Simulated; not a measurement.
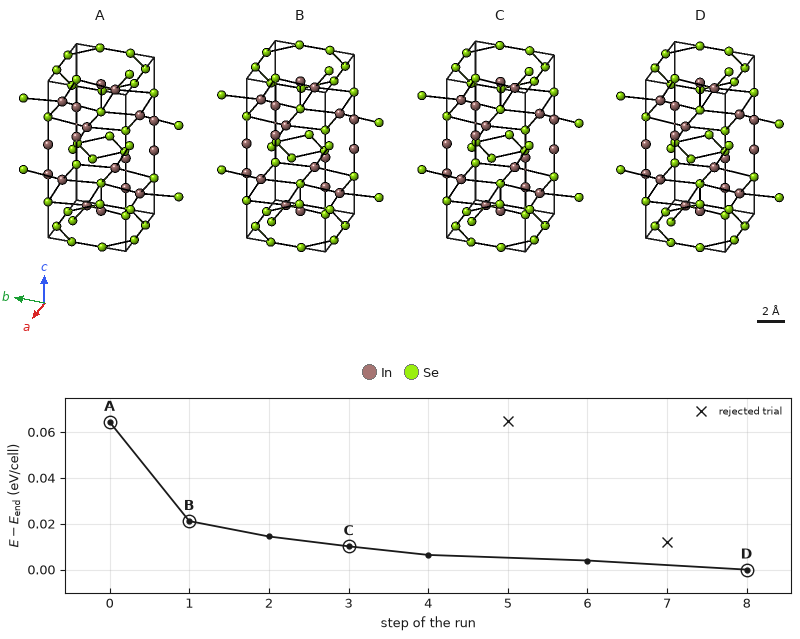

Frames of a relaxation of solid In2Se3 (built on the K2Ga3-139 type type), marked on the history of the run. A ball-and-stick model of the conventional cell (2 times the calculation's cell), seen from a free direction. Lengths and directions refer to the drawn axes.

Level of theory: DFT, r2SCAN+rVV10, plane waves, PAW. Set-up: plane-wave cutoff 500 eV; k-point mesh 6 × 6 × 6; occupations fermi dirac; smearing width 0.03 eV; no spin polarisation; cell and atoms relaxed; force threshold 0.01 eV/Å; at most 120 steps.

Describe the path.

The run was cut off at its time limit before the relaxation converged, so the last structure is only a point on the way. After 6 accepted moves (8 points after the start) the energy has fallen by 64.4 meV per cell of the calculation. Largest force component: 0.21 eV/Å at the start, 0.034 eV/Å at the end. Pressure: 0.90 GPa at the start and 0.00 GPa at the end. The line search rejected the trial steps at points 5, 7 of the run, counted from 0. The largest moves relative to the cell, 0.085 Å, are those of Se atoms. Largest moves by element: Se 0.085 Å, In 0.016 Å. The drawn cell changes as follows: a = b 6.354 → 6.488 Å (+2.1 %), c 13.729 → 13.880 Å (+1.1 %); the volume changes by +5.4 %. Some distances before and after: Se–Se 2.727 → 2.905 Å, Se–Se 2.498 → 2.380 Å, In–Se 3.191 → 3.253 Å, In–Se 2.426 → 2.406 Å. Bond angles that change, for instance: Se–In–Se 169.3° → 171.6°, In–Se–In 169.3° → 171.6°. The space group stays I4/mmm (No. 139). From step 0 to 1: Se atoms move most (0.10 Å), volume +4.6 %, energy −43.2 meV per cell of the calculation. From step 1 to 3: Se atoms move most (0.03 Å), volume −0.6 %, energy −11.0 meV per cell of the calculation. From step 3 to 8: Se atoms move most (0.05 Å), volume +1.4 %, energy −10.2 meV per cell of the calculation.

```
step  E − E(0), meV/atom  largest force component, eV/Å  pressure, GPa  volume, Å³/atom      note
   0                0.00                         0.2131           0.90           27.716          
   1               -4.32                         0.1355          -0.14           28.995          
   2               -5.00                         0.0963          -0.07           28.844          
   3               -5.42                         0.0444           0.05           28.806          
   4               -5.80                         0.0393           0.07           28.907          
   5                0.02                         0.7207           0.55           29.493  rejected
   6               -6.04                         0.0620          -0.03           29.044          
   7               -5.23                         0.1480          -0.08           29.602  rejected
   8               -6.44                         0.0340           0.00           29.214
```

Timing: the r2SCAN+rVV10 relaxation behind this (10 atoms in its input) was stopped at its time limit after 7.6 min of wall time on 4 threads of AMD EPYC (Zen 3), with a peak memory of 2.9 GiB. Launch command: `dft run input.yaml --threads 4 --pin off --max-ram 4608MiB --backend cpu --events-out ev --progress --plain --runs-dir out`. The host was shared with other jobs. The program was a development build.
